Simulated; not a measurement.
Consider CdS.

Input

```
crystal:
  lattice:
    - [4.1605990978, 0.0, 0.0]
    - [-2.0802995489, 3.6031845137, 0.0]
    - [0.0, 0.0, 13.5541938558]
  atoms:
    - { symbol: Cd, position: [0.0, 0.0, -0.0003495461] }
    - { symbol: Cd, position: [0.3333333333, 0.6666666667, 0.2498897446] }
    - { symbol: Cd, position: [0.0, 0.0, 0.4996504539] }
    - { symbol: Cd, position: [0.6666666667, 0.3333333333, 0.7498897446] }
    - { symbol: S, position: [0.0, 0.0, 0.1876440828] }
    - { symbol: S, position: [0.3333333333, 0.6666666667, 0.4378157188] }
    - { symbol: S, position: [0.0, 0.0, 0.6876440828] }
    - { symbol: S, position: [0.6666666667, 0.3333333333, 0.9378157188] }
kpoints:
  mp_grid: { grid: [12, 12, 2] }
  band_path:
    path:
      - [0.0, 0.0, 0.0]
      - [0.5, 0.0, 0.0]
      - [0.3333333333, 0.3333333333, 0.0]
      - [0.0, 0.0, 0.5]
      - [0.5, 0.0, 0.5]
      - [0.3333333333, 0.3333333333, 0.5]
    npoints: 1
hamiltonian:
  xc: r2scan
scf:
  occupations: { method: fixed }
  n_extra_bands: 6
output:
  forces: true
  stress: true
  eigenvalues: true
  write_density: true
  write_potential: true
  elf: true
  volumetric_format: npy
```

Command:

```sh
dft run input.yaml --threads 4 --pin off --max-ram 7372MiB --backend cpu --events-out ev --progress --plain --runs-dir out
```

Below, planes, directions and counts refer to the conventional cell (a = 4.16 Å, b = 4.16 Å, c = 13.55 Å, α = 90.00°, β = 90.00°, γ = 120.00°).

Space group P6₃mc; started from the 4H polytype prototype, which need not be the ambient phase.

These are results of DFT, r2SCAN, plane waves, PAW, not measurements.

> Predict the valence pseudo-density and electron localisation function between the atoms.

Cd–S (2.54 Å): ρ at the midpoint is about 0.41 e/Å³; the ELF peaks at about 0.90 in the valence shell of S, 0.8 Å from its nucleus, and is about 0.35 at the midpoint.

> Does the calculation give a band gap?

It is gapped, with a Kohn–Sham gap of 1.6 eV at the computed k-points, an upper bound to the gap of this method.

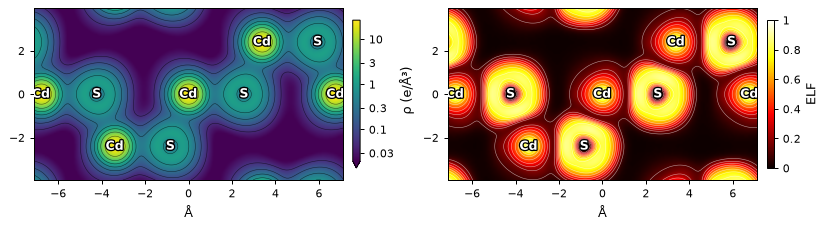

Computed valence pseudo-density and electron localisation function on the (110) plane of the conventional cell, in this order. 

Core electrons are frozen (PAW), and the valence fields are smoothed inside the atomic spheres.

Run time: the r2SCAN single point behind this (8 atoms in its input) needed 35 s on 4 threads of AMD EPYC 7R43 (Zen 3), with a peak memory of 1.2 GiB. The host was shared with other jobs. The program was a development build.
